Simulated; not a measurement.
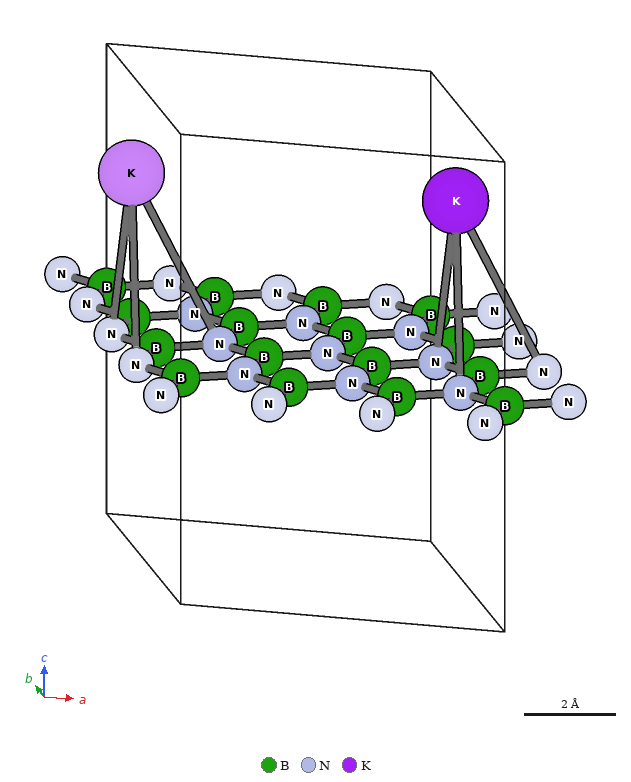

*The starting structure (ball-and-stick view of the cell of the calculation, with the vacuum cut short, seen slightly off an axis; neighbours outside the cell are drawn fainter). An atom can appear more than once, as a periodic image.*

## Run report: KB$_{9}$N$_{9}$, nudged elastic band (part 1 of 3)

The run: nudged elastic band of KB$_{9}$N$_{9}$ (slab, 19 atoms in the cell). Method and program: DFT PBEsol, scalar-relativistic, plane waves, PAW, spin-polarised.

It belongs to a series of runs on one base structure; here: band between the two ends.

Output:
```
Warning: neb: disabling space-group detection — the band's intermediate images generally break the endpoint symmetry, so no spatial operation reduces the k-mesh or symmetrises the density, except that a semilocal band can use its path's symmetry ahead of convergence; time reversal is kept, so that k and −k are solved as one point where they differ and the mesh holds both, and exact exchange and, on two spinor components, a DFT+U term hold to it where the run has them: on two components no moment then forms, and a state that bears one, which a typed moment (crystal.atoms[].spin; refused beside efield: under a hybrid functional) reaches, can lie lower, under hf by electronvolts; crystal.symmetry.detect: false (a key that needs symmetry detection or time reversal refuses this as the deck is read) with time_reversal: false beside it drops time reversal too
Engine: dft, aarch64-unknown-linux-gnu
Pseudopotentials: kind: paw
Pseudopotential: B, paw, valence charge 3, recommended cutoff 420 eV (normal), B.paw
Pseudopotential: N, paw, valence charge 5, recommended cutoff 420 eV (normal), N.paw
Pseudopotential: K, paw, valence charge 9, recommended cutoff 420 eV (normal), K.paw
Functional definition: PBEsol
  exchange = pbesol_x
  correlation = pbesol_c
parallel-image band execution: 2 concurrent image workers
NEB image 0
Crystal: 19 atoms, lattice volume = 589.253 Å³
Basis set: ecut = 420 eV, 11561 PW (Γ), exchange–correlation on 108×108×162 points (8 copies of the dense FFT grid, shifted against one another)
Bands: 60, of which v1, the nominal top of the filled ones, is band 41 counted from 1 (40 counted from 0)
Symmetry: 1 space group operations
k-points: 4
Non-local potential: B, projectors of the file, l = 0: 2, l = 1: 2, l = 2: 1
Non-local potential: N, projectors of the file, l = 0: 2, l = 1: 2, l = 2: 1
Non-local potential: K, projectors of the file, l = 0: 3, l = 1: 2, l = 2: 2
PAW form: soft (Blöchl's): semilocal exchange-correlation on the pseudo side does not see the compensation charge
PAW frozen core: B, regenerated for the run's functional, and the local potential with it (the file was generated under x = pbe(κ = 0.804, μ = 0.2195149727645171), c = pbe(β = 0.06672455060314922))
PAW frozen core: N, regenerated for the run's functional, and the local potential with it (the file was generated under x = pbe(κ = 0.804, μ = 0.2195149727645171), c = pbe(β = 0.06672455060314922))
PAW frozen core: K, regenerated for the run's functional, and the local potential with it (the file was generated under x = pbe(κ = 0.804, μ = 0.2195149727645171), c = pbe(β = 0.06672455060314922))
PAW one-centre angular grid: B, 110 points (default); XC on 64 Gauss nodes
PAW one-centre angular grid: N, 110 points (default); XC on 64 Gauss nodes
PAW one-centre angular grid: K, 110 points (default); XC on 64 Gauss nodes
Initial density: superposition of atomic densities (neutral atoms: chi_scale 0, normalization atom)
Starting moments: Σ|m| = 0.1 μB on 1 of 19 sites
Initial wavefunctions: pseudopotential atomic-orbital guess
Functional: x = pbesol(κ = 0.804, μ = 0.12345679012345678), c = pbesol(β = 0.046)
SCF iter   1: F=—  HF=-6337.087889 eV  |F-HF|=—  |Δ(HF+E_count)|=         —  Δρ=4.19e-2 (↑4.19e-2 ↓4.19e-2)  dr2=5.03e1  dr2_m=4.16e-3  M=0.001 μB ∫|m|=0.006 μB  β_m=0.30  ethr=3.10e-3  ⟨swp⟩=11.1  Hψ=2958  notcnv=0  defer=27
preconditioner: auto → Resta (q_TF=auto, 1.960 Å⁻¹)  ε∞=1.7  [insulator: Δε(μ)=0.058 eV  Ē_g=14.062 eV  σ=0.020 eV  W_gap=0.61  n_scr=72 (ndim 8)  ℏωp=11.9 eV  f_vac=0.543  D(μ)=17.39/eV (n_scr^D=134)  ε∞_Penn≈1.7  vacuum switching on, ρ_ref=1.4e-2 e/Å³]
spin=Collinear: Resta preconditioning applied to the charge; magnetization (m = ρ↑ − ρ↓) channel mixes plain (no charge-response kernel on spin).
SCF iter   2: F=—  HF=-6322.498535 eV  |F-HF|=—  |Δ(HF+E_count)|=    1.46e1  Δρ=2.01e-2 (↑2.01e-2 ↓2.01e-2)  dr2=1.04e1  dr2_m=2.09e-3  M=0.002 μB ∫|m|=0.005 μB  β_m=0.30  ethr=3.10e-3  ⟨swp⟩=6.6  Hψ=1138  notcnv=0  defer=64
preconditioner: auto → LDOS  [metal: Δε(μ)=0.005 eV  Ē_g=12.810 eV  σ=0.020 eV  W_gap=0.06  n_scr=72 (ndim 8)  ℏωp=11.9 eV  f_vac=0.580  D(μ)=12.64/eV (n_scr^D=72)]
spin=Collinear: LDOS preconditioning applied to the charge; magnetization (m = ρ↑ − ρ↓) channel mixes plain (no charge-response kernel on spin).
SCF iter   3: F=—  HF=-6319.523596 eV  |F-HF|=—  |Δ(HF+E_count)|=    2.97e0  Δρ=1.03e-2 (↑1.03e-2 ↓1.03e-2)  dr2=1.59e0  dr2_m=9.58e-4  M=0.061 μB ∫|m|=0.066 μB  β_m=0.30  ethr=3.10e-3  ⟨swp⟩=7.0  Hψ=1338  notcnv=0  defer=76
SCF iter   4: F=—  HF=-6319.119670 eV  |F-HF|=—  |Δ(HF+E_count)|=   4.04e-1  Δρ=2.57e-3 (↑2.57e-3 ↓2.55e-3)  dr2=2.89e-1  dr2_m=5.25e-4  M=0.131 μB ∫|m|=0.131 μB  β_m=0.30  ethr=1.96e-3  ⟨swp⟩=3.2  Hψ=924  notcnv=0  defer=102
SCF iter   5: F=—  HF=-6319.101725 eV  |F-HF|=—  |Δ(HF+E_count)|=   1.79e-2  Δρ=1.33e-3 (↑1.33e-3 ↓1.19e-3)  dr2=1.45e-1  dr2_m=6.27e-4  M=0.256 μB ∫|m|=0.256 μB  β_m=1.00  ethr=3.57e-4  ⟨swp⟩=3.8  Hψ=708  notcnv=0  defer=102
SCF iter   6: F=—  HF=-6319.114314 eV  |F-HF|=—  |Δ(HF+E_count)|=   1.26e-2  Δρ=9.34e-4 (↑9.34e-4 ↓6.04e-4)  dr2=7.68e-2  dr2_m=1.02e-3  M=0.492 μB ∫|m|=0.493 μB  β_m=1.00  ethr=1.79e-4  ⟨swp⟩=4.0  Hψ=487  notcnv=0  defer=102
SCF iter   7: F=—  HF=-6319.120571 eV  |F-HF|=—  |Δ(HF+E_count)|=   6.26e-3  Δρ=6.79e-4 (↑6.79e-4 ↓5.77e-4)  dr2=4.61e-2  dr2_m=1.05e-4  M=0.500 μB ∫|m|=0.502 μB  β_m=1.00  ethr=9.48e-5  ⟨swp⟩=3.6  Hψ=630  notcnv=0  defer=100
SCF iter   8: F=—  HF=-6319.129183 eV  |F-HF|=—  |Δ(HF+E_count)|=   8.61e-3  Δρ=4.29e-4 (↑4.29e-4 ↓3.86e-4)  dr2=1.22e-2  dr2_m=2.88e-5  M=0.500 μB ∫|m|=0.503 μB  β_m=0.30  ethr=5.69e-5  ⟨swp⟩=4.4  Hψ=541  notcnv=0  defer=100
Mixer restart at iter 8: flushing history
spin-set hold released at iteration 8 (site moments contracting): the magnetisation degrees of freedom join the quasi-Newton model from the next iteration; the mixer history was flushed
SCF iter   9: F=—  HF=-6319.132355 eV  |F-HF|=—  |Δ(HF+E_count)|=   3.17e-3  Δρ=3.40e-4 (↑3.40e-4 ↓3.04e-4)  dr2=9.81e-3  dr2_m=1.57e-5  M=0.500 μB ∫|m|=0.502 μB  β_m=0.58  ethr=1.51e-5  ⟨swp⟩=2.8  Hψ=553  notcnv=0  defer=102
SCF iter  10: F=—  HF=-6319.136499 eV  |F-HF|=—  |Δ(HF+E_count)|=   4.14e-3  Δρ=1.86e-4 (↑1.84e-4 ↓1.86e-4)  dr2=3.95e-3  dr2_m=1.95e-7  M=0.500 μB ∫|m|=0.503 μB  β_m=0.66  ethr=1.21e-5  ⟨swp⟩=4.9  Hψ=660  notcnv=0  defer=102
SCF iter  11: F=—  HF=-6319.136573 eV  |F-HF|=—  |Δ(HF+E_count)|=   7.38e-5  Δρ=1.62e-4 (↑1.55e-4 ↓1.62e-4)  dr2=1.55e-3  dr2_m=1.60e-6  M=0.500 μB ∫|m|=0.503 μB  β_m=0.73  ethr=4.88e-6  ⟨swp⟩=3.5  Hψ=712  notcnv=0  defer=105
SCF iter  12: F=—  HF=-6319.136850 eV  |F-HF|=—  |Δ(HF+E_count)|=   2.77e-4  Δρ=6.59e-5 (↑6.59e-5 ↓6.48e-5)  dr2=1.26e-4  dr2_m=4.05e-7  M=0.500 μB ∫|m|=0.503 μB  β_m=0.68  ethr=1.91e-6  ⟨swp⟩=2.9  Hψ=688  notcnv=0  defer=105
SCF iter  13: F=—  HF=-6319.136867 eV  |F-HF|=—  |Δ(HF+E_count)|=   1.71e-5  Δρ=3.62e-5 (↑3.62e-5 ↓3.54e-5)  dr2=3.87e-5  dr2_m=1.39e-7  M=0.500 μB ∫|m|=0.503 μB  β_m=0.60  ethr=1.56e-7  ⟨swp⟩=2.2  Hψ=775  notcnv=0  defer=105
SCF iter  14: F=—  HF=-6319.136868 eV  |F-HF|=—  |Δ(HF+E_count)|=   9.18e-7  Δρ=1.17e-5 (↑1.17e-5 ↓1.04e-5)  dr2=4.42e-6  dr2_m=4.88e-8  M=0.500 μB ∫|m|=0.503 μB  β_m=0.65  ethr=4.77e-8  ⟨swp⟩=2.6  Hψ=687  notcnv=0  defer=105
SCF iter  15: F=—  HF=-6319.136880 eV  |F-HF|=—  |Δ(HF+E_count)|=   1.20e-5  Δρ=6.74e-6 (↑6.74e-6 ↓5.94e-6)  dr2=1.59e-6  dr2_m=1.28e-8  M=0.500 μB ∫|m|=0.503 μB  β_m=0.67  ethr=5.46e-9  ⟨swp⟩=2.8  Hψ=688  notcnv=0  defer=105
SCF iter  16: F=—  HF=-6319.136885 eV  |F-HF|=—  |Δ(HF+E_count)|=   5.03e-6  Δρ=2.31e-6 (↑2.31e-6 ↓1.99e-6)  dr2=2.26e-7  dr2_m=8.46e-10  M=0.500 μB ∫|m|=0.503 μB  β_m=0.66  ethr=1.96e-9  ⟨swp⟩=3.2  Hψ=684  notcnv=0  defer=105
iter 17 did not close the SCF: its close was put off for a magnetic moment that had not settled (scf_convergence_deferred on its scf_iter line)
SCF iter  17: F=-6319.136886 eV  HF=-6319.136886 eV  |F-HF|=1.04e-7  |Δ(HF+E_count)|=   6.63e-7  Δρ=1.10e-6 (↑1.08e-6 ↓1.10e-6)  dr2=5.74e-8  dr2_m=1.23e-10  M=0.500 μB ∫|m|=0.503 μB  β_m=0.72  ethr=1.23e-10  ⟨swp⟩=5.4  Hψ=1443  notcnv=0
SCF iter  18: F=-6319.136886 eV  HF=-6319.136886 eV  |F-HF|=4.44e-9  |Δ(HF+E_count)|=   1.35e-7  Δρ=8.86e-7 (↑8.86e-7 ↓8.83e-7)  dr2=3.08e-8  dr2_m=3.14e-11  M=0.500 μB ∫|m|=0.503 μB  ethr=7.09e-11  ⟨swp⟩=2.0  Hψ=1503  notcnv=0
SCF 1 converged in 18 iterations: F = -6319.136886 eV  dr2 = 3.08e-8
  greatest PAW one-centre occupation: 0.988 electrons in one spin orbital (limit 2), on the K atom at site 18 (counted from 0), in its partial waves of l = 0
NSCF: frozen V_eff on 4 k-points
NEB image 6
[...]
preconditioner: auto → Resta (q_TF=auto, 1.960 Å⁻¹)  ε∞=1.7  [insulator: Δε(μ)=0.058 eV  Ē_g=14.062 eV  σ=0.020 eV  W_gap=0.61  n_scr=72 (ndim 8)  ℏωp=11.9 eV  f_vac=0.543  D(μ)=17.40/eV (n_scr^D=134)  ε∞_Penn≈1.7  vacuum switching on, ρ_ref=1.4e-2 e/Å³]
spin=Collinear: Resta preconditioning applied to the charge; magnetization (m = ρ↑ − ρ↓) channel mixes plain (no charge-response kernel on spin).
preconditioner: auto → LDOS  [metal: Δε(μ)=0.005 eV  Ē_g=12.816 eV  σ=0.020 eV  W_gap=0.06  n_scr=72 (ndim 8)  ℏωp=11.9 eV  f_vac=0.580  D(μ)=12.64/eV (n_scr^D=72)]
spin=Collinear: LDOS preconditioning applied to the charge; magnetization (m = ρ↑ − ρ↓) channel mixes plain (no charge-response kernel on spin).
Mixer restart at iter 8: flushing history
spin-set hold released at iteration 8 (site moments contracting): the magnetisation degrees of freedom join the quasi-Newton model from the next iteration; the mixer history was flushed
NSCF: frozen V_eff on 4 k-points
NEB end point (image 0): max|allowed force component| = 1.709e-2 eV/Å (the criterion of neb.relax_end_points is 1.000e-2)
NEB end point (image 6): max|allowed force component| = 1.709e-2 eV/Å (the criterion of neb.relax_end_points is 1.000e-2)
NEB image 1
preconditioner: auto → Resta (q_TF=auto, 1.960 Å⁻¹)  ε∞=1.7  [insulator: Δε(μ)=0.059 eV  Ē_g=14.064 eV  σ=0.020 eV  W_gap=0.61  n_scr=72 (ndim 8)  ℏωp=11.9 eV  f_vac=0.543  D(μ)=17.37/eV (n_scr^D=134)  ε∞_Penn≈1.7  vacuum switching on, ρ_ref=1.4e-2 e/Å³]
spin=Collinear: Resta preconditioning applied to the charge; magnetization (m = ρ↑ − ρ↓) channel mixes plain (no charge-response kernel on spin).
preconditioner: auto → LDOS  [metal: Δε(μ)=0.004 eV  Ē_g=12.832 eV  σ=0.020 eV  W_gap=0.05  n_scr=72 (ndim 8)  ℏωp=11.9 eV  f_vac=0.580  D(μ)=12.65/eV (n_scr^D=84)]
spin=Collinear: LDOS preconditioning applied to the charge; magnetization (m = ρ↑ − ρ↓) channel mixes plain (no charge-response kernel on spin).
Mixer restart at iter 8: flushing history
spin-set hold released at iteration 8 (site moments contracting): the magnetisation degrees of freedom join the quasi-Newton model from the next iteration; the mixer history was flushed
NEB image 2
preconditioner: auto → Resta (q_TF=auto, 1.960 Å⁻¹)  ε∞=1.7  [insulator: Δε(μ)=0.060 eV  Ē_g=14.063 eV  σ=0.020 eV  W_gap=0.63  n_scr=72 (ndim 8)  ℏωp=11.9 eV  f_vac=0.544  D(μ)=17.33/eV (n_scr^D=134)  ε∞_Penn≈1.7  vacuum switching on, ρ_ref=1.4e-2 e/Å³]
spin=Collinear: Resta preconditioning applied to the charge; magnetization (m = ρ↑ − ρ↓) channel mixes plain (no charge-response kernel on spin).
preconditioner: auto → LDOS  [metal: Δε(μ)=0.003 eV  Ē_g=12.827 eV  σ=0.020 eV  W_gap=0.03  n_scr=72 (ndim 8)  ℏωp=11.9 eV  f_vac=0.580  D(μ)=12.67/eV (n_scr^D=84)]
spin=Collinear: LDOS preconditioning applied to the charge; magnetization (m = ρ↑ − ρ↓) channel mixes plain (no charge-response kernel on spin).
Mixer restart at iter 7: flushing history
spin-set hold released at iteration 7 (site moments contracting): the magnetisation degrees of freedom join the quasi-Newton model from the next iteration; the mixer history was flushed
NEB image 3
preconditioner: auto → Resta (q_TF=auto, 1.960 Å⁻¹)  ε∞=1.7  [insulator: Δε(μ)=0.061 eV  Ē_g=14.063 eV  σ=0.020 eV  W_gap=0.64  n_scr=72 (ndim 8)  ℏωp=11.9 eV  f_vac=0.544  D(μ)=17.31/eV (n_scr^D=134)  ε∞_Penn≈1.7  vacuum switching on, ρ_ref=1.4e-2 e/Å³]
spin=Collinear: Resta preconditioning applied to the charge; magnetization (m = ρ↑ − ρ↓) channel mixes plain (no charge-response kernel on spin).
preconditioner: auto → LDOS  [metal: Δε(μ)=0.002 eV  Ē_g=12.818 eV  σ=0.020 eV  W_gap=0.02  n_scr=72 (ndim 8)  ℏωp=11.9 eV  f_vac=0.580  D(μ)=12.68/eV (n_scr^D=84)]
spin=Collinear: LDOS preconditioning applied to the charge; magnetization (m = ρ↑ − ρ↓) channel mixes plain (no charge-response kernel on spin).
Mixer restart at iter 8: flushing history
spin-set hold released at iteration 8 (site moments contracting): the magnetisation degrees of freedom join the quasi-Newton model from the next iteration; the mixer history was flushed
NEB image 4
preconditioner: auto → Resta (q_TF=auto, 1.960 Å⁻¹)  ε∞=1.7  [insulator: Δε(μ)=0.060 eV  Ē_g=14.063 eV  σ=0.020 eV  W_gap=0.62  n_scr=72 (ndim 8)  ℏωp=11.9 eV  f_vac=0.544  D(μ)=17.35/eV (n_scr^D=134)  ε∞_Penn≈1.7  vacuum switching on, ρ_ref=1.4e-2 e/Å³]
spin=Collinear: Resta preconditioning applied to the charge; magnetization (m = ρ↑ − ρ↓) channel mixes plain (no charge-response kernel on spin).
preconditioner: auto → LDOS  [metal: Δε(μ)=0.003 eV  Ē_g=12.817 eV  σ=0.020 eV  W_gap=0.04  n_scr=72 (ndim 8)  ℏωp=11.9 eV  f_vac=0.580  D(μ)=12.66/eV (n_scr^D=84)]
spin=Collinear: LDOS preconditioning applied to the charge; magnetization (m = ρ↑ − ρ↓) channel mixes plain (no charge-response kernel on spin).
Mixer restart at iter 7: flushing history
spin-set hold released at iteration 7 (site moments contracting): the magnetisation degrees of freedom join the quasi-Newton model from the next iteration; the mixer history was flushed
NEB image 5
preconditioner: auto → Resta (q_TF=auto, 1.960 Å⁻¹)  ε∞=1.7  [insulator: Δε(μ)=0.058 eV  Ē_g=14.063 eV  σ=0.020 eV  W_gap=0.61  n_scr=72 (ndim 8)  ℏωp=11.9 eV  f_vac=0.543  D(μ)=17.39/eV (n_scr^D=134)  ε∞_Penn≈1.7  vacuum switching on, ρ_ref=1.4e-2 e/Å³]
spin=Collinear: Resta preconditioning applied to the charge; magnetization (m = ρ↑ − ρ↓) channel mixes plain (no charge-response kernel on spin).
preconditioner: auto → LDOS  [metal: Δε(μ)=0.005 eV  Ē_g=12.811 eV  σ=0.020 eV  W_gap=0.06  n_scr=72 (ndim 8)  ℏωp=11.9 eV  f_vac=0.580  D(μ)=12.64/eV (n_scr^D=72)]
spin=Collinear: LDOS preconditioning applied to the charge; magnetization (m = ρ↑ − ρ↓) channel mixes plain (no charge-response kernel on spin).
Mixer restart at iter 8: flushing history
spin-set hold released at iteration 8 (site moments contracting): the magnetisation degrees of freedom join the quasi-Newton model from the next iteration; the mixer history was flushed
NEB iter   1: max|band force component| = 2.746e0 eV/Å  barrier→ = 0.0000 eV  barrier← = 0.0000 eV  Δτ_max = 0.0021 Å  (130 SCF iters)
  M     (μB):  +0.5000  +0.5000  +0.5000  +0.5000  +0.5000  +0.5000  +0.5000
  M_abs (μB):   0.5031   0.5031   0.5030   0.5030   0.5030   0.5031   0.5031
NEB image 1
Initial density: handed on by an earlier stage of this run
Starting moments: Σ|m| = 0.1 μB on 1 of 19 sites; this step starts from the density that it was given
Initial wavefunctions: those handed on with the density
preconditioner: auto → Resta (q_TF=auto, 1.960 Å⁻¹)  ε∞=2.0  [insulator: Δε(μ)=0.307 eV  Ē_g=13.637 eV  σ=0.020 eV  W_gap=0.66  n_scr=72 (ndim 8)  ℏωp=13.6 eV  f_vac=0.592  D(μ)=8.33/eV (n_scr^D=36)  ε∞_Penn≈2.0]
spin=Collinear: Resta preconditioning applied to the charge; magnetization (m = ρ↑ − ρ↓) channel mixes plain (no charge-response kernel on spin).
NEB image 2
preconditioner: auto → Resta (q_TF=auto, 1.960 Å⁻¹)  ε∞=2.0  [insulator: Δε(μ)=0.306 eV  Ē_g=13.636 eV  σ=0.020 eV  W_gap=0.66  n_scr=72 (ndim 8)  ℏωp=13.6 eV  f_vac=0.593  D(μ)=8.33/eV (n_scr^D=36)  ε∞_Penn≈2.0]
spin=Collinear: Resta preconditioning applied to the charge; magnetization (m = ρ↑ − ρ↓) channel mixes plain (no charge-response kernel on spin).
NEB image 3
spin=Collinear: Resta preconditioning applied to the charge; magnetization (m = ρ↑ − ρ↓) channel mixes plain (no charge-response kernel on spin).
NEB image 4
preconditioner: auto → Resta (q_TF=auto, 1.960 Å⁻¹)  ε∞=2.0  [insulator: Δε(μ)=0.307 eV  Ē_g=13.636 eV  σ=0.020 eV  W_gap=0.66  n_scr=72 (ndim 8)  ℏωp=13.6 eV  f_vac=0.592  D(μ)=8.33/eV (n_scr^D=36)  ε∞_Penn≈2.0]
spin=Collinear: Resta preconditioning applied to the charge; magnetization (m = ρ↑ − ρ↓) channel mixes plain (no charge-response kernel on spin).
NEB image 5
spin=Collinear: Resta preconditioning applied to the charge; magnetization (m = ρ↑ − ρ↓) channel mixes plain (no charge-response kernel on spin).
NEB image 1
NSCF: frozen V_eff on 4 k-points
NEB image 2
NSCF: frozen V_eff on 4 k-points
NEB image 3
NSCF: frozen V_eff on 4 k-points
NEB image 4
NSCF: frozen V_eff on 4 k-points
```

Cost: the PBEsol path search behind this (19 atoms in its input) needed 8.4 min (wall time) on 2 threads of Arm Neoverse V2, with a peak memory of 2.1 GiB. The command was `dft run input.yaml --threads 2 --pin off --max-ram 5120MiB --backend cpu --events-out ev --progress --plain --runs-dir out`. The host was shared, and the program was a development build.
